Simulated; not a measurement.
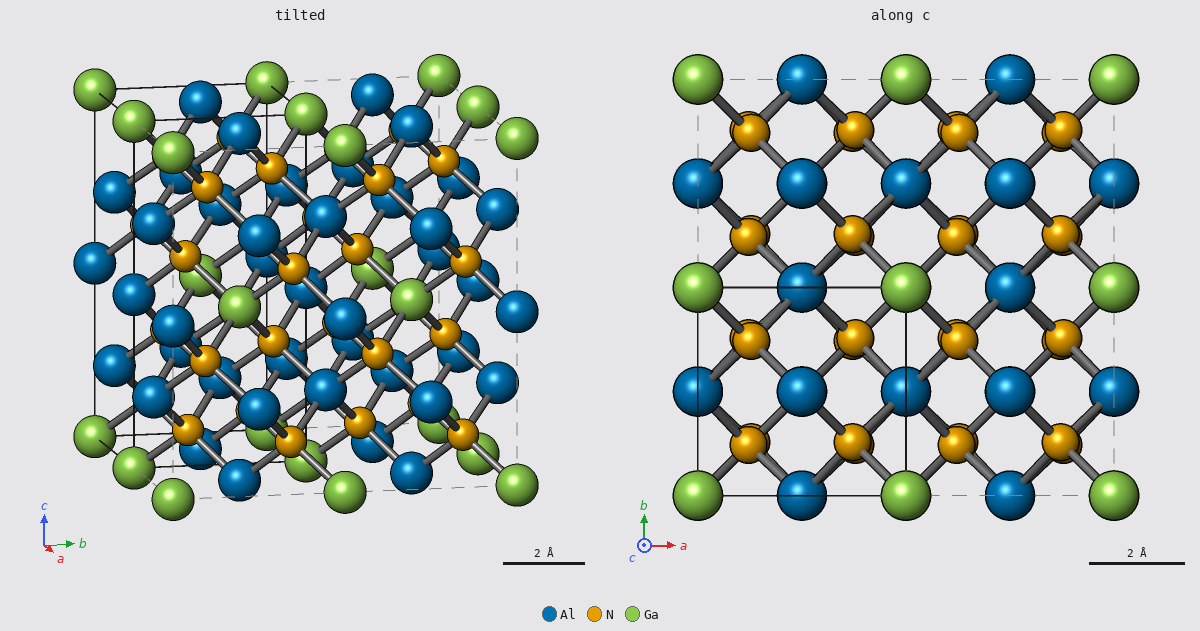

The crystal in a ball-and-stick representation, seen slightly off an axis and along the c axis. One conventional unit cell is drawn solid; the view covers 2×2×1 cells.

Al₃GaN₄, space group I-42m (No. 121), a = 4.40 Å, b = 4.40 Å, c = 8.80 Å, α = 90.00°, β = 90.00°, γ = 90.00°.

Setup: difference of finished runs, DFT, HSE06, plane waves, PAW; a basis cut at 420 eV.

> Does it come out as a metal, or with a gap?

An insulator at this level, with a gap of 4.61 eV.

Its origin is a structure type filled with these elements by a generator (whether the compound takes this form wasn't checked). Earlier steps of the study, as a rule a relaxation of our own, may have changed the cell and positions, so they can lie some per cent off the listed ones. It went into a calculation with the program.
